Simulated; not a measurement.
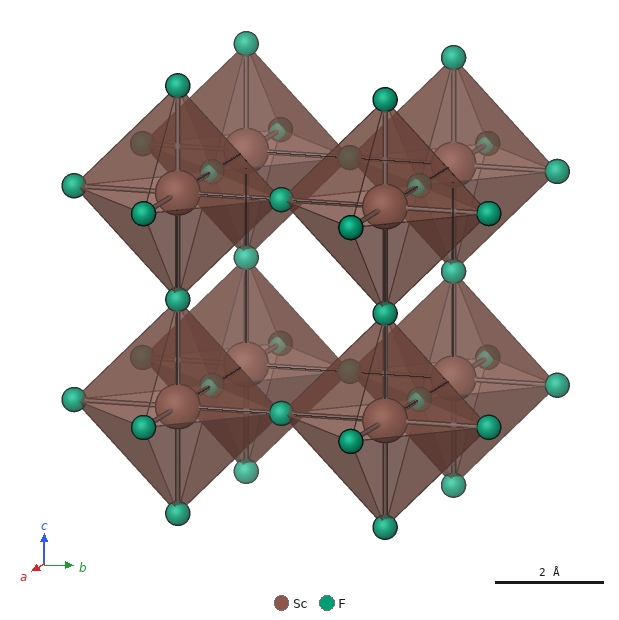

The image is a polyhedral drawing of a crystal, viewed slightly off an axis. The edges of the conventional unit cell are marked. A few atoms beyond the faces are included.

ScF3, ReO₃ type, space group Pm-3m (No. 221), a = 4.063 Å, b = 4.063 Å, c = 4.063 Å, α = 90.00°, β = 90.00°, γ = 90.00°. Provenance: a structure type known for this compound. Earlier steps of the study, as a rule a relaxation of our own, may have changed the cell and positions, so they can lie some per cent off the listed ones. It was run through an electronic-structure code as a DFT input.

This one geometry was computed with an electronic-structure code (DFT, plane waves, PAW) at six levels of theory: PBEsol, PBE, r2SCAN, LDA, HSE06 and PBE with spin-orbit coupling.

Which level gives the highest pressure at this volume, and what does that say about its equilibrium volume?

Answer. Highest: PBE (0.0 GPa) and PBE with spin-orbit coupling (0.0 GPa), which points to the largest equilibrium volume. Lowest, with the smallest volume: LDA (-6.2 GPa). Levels within 0.5 GPa of each other can't be told apart.

How does the band gap change with the level of theory?

Answer. LDA: a gap of 6.02 eV on the k-mesh; PBEsol: a gap of 6.10 eV on the k-mesh; PBE with spin-orbit coupling: a gap of 6.13 eV on the k-mesh; PBE: a gap of 6.14 eV, indirect; r2SCAN: a gap of 6.85 eV on the k-mesh; HSE06: a gap of 8.66 eV on the k-mesh.

Collect the results in a table.

Answer.
| level | cutoff (eV) | k-mesh of the run's cell | gap (eV) | pressure (GPa) |
| --- | --- | --- | --- | --- |
| PBEsol | 420 | 8×8×8 | 6.10 | -2.8 |
| PBE | 420 | 8×8×8 | 6.14 | 0.0 |
| r2SCAN | 500 | 8×8×8 | 6.85 | -2.3 |
| LDA | 420 | 8×8×8 | 6.02 | -6.2 |
| HSE06 | 420 | 4×4×4 | 8.66 | -2.0 |
| PBE with spin-orbit coupling | 420 | 8×8×8 | 6.13 | 0.0 |

Gaps are taken on the k-mesh, the band path or extra points of each run.

Wall times with 4 atoms in the input: PBEsol single point, 0.83 s; LDA single point, 0.88 s; r2SCAN single point, 1.8 s; PBE single point with spin-orbit coupling, 5.8 s; HSE06 single point, 6.5 s; PBE single point, 7.5 s. They ran on 4 threads of Arm Neoverse V2. Launch command: `dft run input.yaml --threads 4 --pin off --max-ram 7168MiB --backend cpu --events-out ev --progress --plain --runs-dir out`. Each time covers all that its run computed. The hosts were shared, and the program was a development build.
